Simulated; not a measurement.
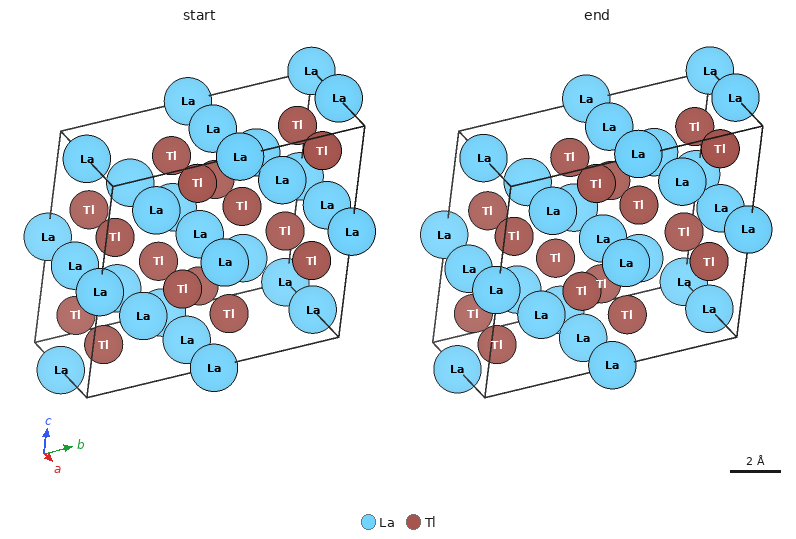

The structure of a defect cell of composition La$_{15}$Tl$_{16}$ before (left) and after (right) a relaxation, at one scale.

The picture is a spheres-only view of the cell of the calculation, reduced to other axes (origin shifted), seen slightly off an axis. Lengths and directions refer to the drawn axes.

Atoms near the defect were shaken at random by about 0.05 Å in each direction, so part of the fall in energy undoes that.

Computed with an electronic-structure code, DFT PBE, scalar-relativistic, plane waves, PAW.

Input
```yaml
crystal:
  lattice:
    - [0.0, -7.9866611006, -7.9866611006]
    - [7.9866611006, 0.0, -7.9866611006]
    - [7.9866611006, -7.9866611006, 0.0]
  atoms:
    - { symbol: La, position: [1.0, 0.0, 1.0] }
    - { symbol: La, position: [0.75, 0.25, 0.25] }
    - { symbol: La, position: [0.5, 0.0, 0.5] }
    - { symbol: La, position: [0.5, 0.5, 0.0] }
    - { symbol: La, position: [0.25, 0.25, 0.25] }
    - { symbol: La, position: [1.0, 1.0, 0.5] }
    - { symbol: La, position: [0.0, 0.5, 0.0] }
    - { symbol: La, position: [0.75, 0.25, 0.75] }
    - { symbol: La, position: [0.7535725593, 0.7429938412, 0.2453117846] }
    - { symbol: La, position: [0.5, 0.5, 0.5] }
    - { symbol: La, position: [0.2556970485, 0.2505876506, 0.7460671894] }
    - { symbol: La, position: [0.2456800612, 0.7544119759, 0.2485970013] }
    - { symbol: La, position: [0.0, 0.5, 0.5] }
    - { symbol: La, position: [0.7431772583, 0.7460577691, 0.7530145727] }
    - { symbol: La, position: [0.25, 0.75, 0.75] }
    - { symbol: Tl, position: [0.115706103, 0.125702349, 0.1283166292] }
    - { symbol: Tl, position: [0.6294152562, 0.1304794942, 0.1219052373] }
    - { symbol: Tl, position: [0.375, 0.375, 0.375] }
    - { symbol: Tl, position: [0.125, 0.125, 0.625] }
    - { symbol: Tl, position: [0.125, 0.625, 0.125] }
    - { symbol: Tl, position: [0.875, 0.375, 0.375] }
    - { symbol: Tl, position: [0.622512862, 0.132432765, 0.633559994] }
    - { symbol: Tl, position: [0.6300161391, 0.6273642011, 0.1152936948] }
    - { symbol: Tl, position: [0.3810045176, 0.3794985996, 0.8681799558] }
    - { symbol: Tl, position: [0.379327081, 0.8719769537, 0.3764588744] }
    - { symbol: Tl, position: [0.125, 0.625, 0.625] }
    - { symbol: Tl, position: [0.875, 0.375, 0.875] }
    - { symbol: Tl, position: [0.875, 0.875, 0.375] }
    - { symbol: Tl, position: [0.625, 0.625, 0.625] }
    - { symbol: Tl, position: [0.362463557, 0.8788802817, 0.8769073539] }
    - { symbol: Tl, position: [0.8815417311, 0.8723477564, 0.8667766405] }
basis:
  ecutwfc: 420
  xc_grid: 2
kpoints:
  mp_grid: { grid: [2, 2, 2], shift: [0.0, 0.0, 0.0] }
hamiltonian:
  xc: pbe
scf:
  occupations: { method: gaussian, width: 0.05 }
output:
  forces: true
  stress: false
  eigenvalues: true
  write_density: true
  write_potential: true
  elf: true
  volumetric_format: npy
relax:
  adjacent_minimum: "off"
  f_tol: 0.03
  max_steps: 40
```

Launched with:
```bash
dft run input.yaml --threads 8 --pin off --max-ram 14336MiB --backend cpu --events-out ev --progress --plain --runs-dir out
```

Q: Describe what moved and what it gained.

A: La5 moves most: 0.31 Å along [1 1 −1]. Largest moves by element: La 0.31 Å, Tl 0.25 Å. The lattice vectors keep their values. Some distances before and after: La5–La13 3.993 → 4.337 Å, La14–Tl22 3.567 → 3.339 Å, La9–Tl17 3.575 → 3.360 Å, La1–La15 3.993 → 3.779 Å. After 6 geometry steps the energy has fallen by 0.403 eV per cell of the calculation. The largest force component goes from 0.41 to 0.013 eV/Å. The run took 3 min on 8 threads of Arm Neoverse V2, with other jobs on the host, peak memory 8.4 GiB.
